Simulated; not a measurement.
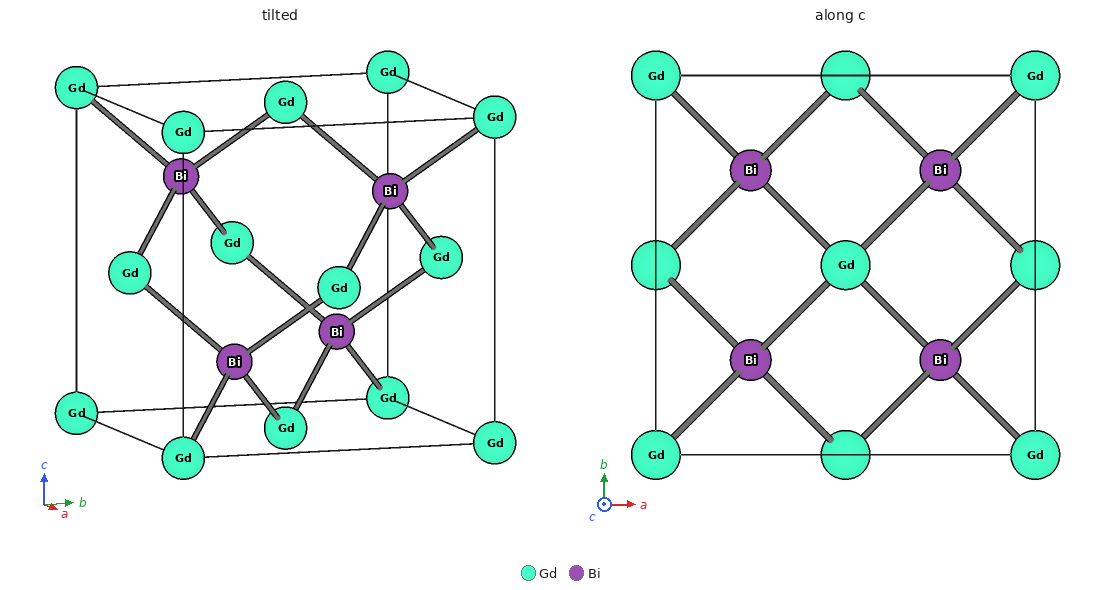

The image is a ball-and-stick drawing of a crystal, viewed slightly off an axis and along the c axis. The edges of the conventional unit cell are marked.

GdBi, zinc blende (sphalerite type), space group F-43m (No. 216), a = 7.153 Å, b = 7.153 Å, c = 7.153 Å, α = 90.00°, β = 90.00°, γ = 90.00°. Origin of the cell: a structure type filled with these elements by a generator (whether the compound takes this form wasn't checked). Earlier steps of the study may have refined or changed the cell and positions. A calculation with the program used it as input.

This one geometry was computed with an electronic-structure code (DFT, plane waves, PAW) at five levels of theory: PBE+U (U_eff = 6.00 eV on Gd f), PBE+U with spin-orbit coupling (U_eff = 6.00 eV on Gd f), PBE+U (U_eff = 3.00 eV on Gd f), PBE+U (U_eff = 5.00 eV on Gd f) and PBE+U (U_eff = 1.00 eV on Gd f).

How does the band gap change with the level of theory?

PBE+U (U_eff = 1.00 eV on Gd f): a gap of 0.82 eV on the k-mesh; PBE+U with spin-orbit coupling (U_eff = 6.00 eV on Gd f): a gap of 0.87 eV on the k-mesh; PBE+U (U_eff = 6.00 eV on Gd f): a gap of 1.19 eV, direct; PBE+U (U_eff = 5.00 eV on Gd f): a gap of 1.19 eV on the k-mesh; PBE+U (U_eff = 3.00 eV on Gd f): a gap of 1.20 eV on the k-mesh.

Collect the results in a table.

| level | cutoff (eV) | k-mesh of the run's cell | gap (eV) | pressure (GPa) | absolute moment (μB/atom) |
| --- | --- | --- | --- | --- | --- |
| PBE+U (U_eff = 6.00 eV on Gd f) | 420 | 6×6×3 | 1.19 | 0.0 | 3.68 |
| PBE+U with spin-orbit coupling (U_eff = 6.00 eV on Gd f) | 420 | 6×6×3 | 0.87 | -0.2 | 3.67 |
| PBE+U (U_eff = 3.00 eV on Gd f) | 420 | 6×6×3 | 1.20 | 0.0 | 3.66 |
| PBE+U (U_eff = 5.00 eV on Gd f) | 420 | 6×6×3 | 1.19 | 0.0 | 3.68 |
| PBE+U (U_eff = 1.00 eV on Gd f) | 420 | 6×6×3 | 0.82 | 0.0 | 3.62 |

Gaps are taken on the k-mesh, the band path or extra points of each run.

Run times: 5 timed runs behind this (inputs of 4 atoms) took 13 s to 4.4 min of wall time each (median 28 s), on 2 threads of Intel Xeon Platinum 8488C (Sapphire Rapids). Launch command: `dft run input.yaml --threads 2 --pin off --max-ram 2662MiB --backend cpu --events-out ev --progress --plain --runs-dir out`. The hosts were shared, and the program was a development build.
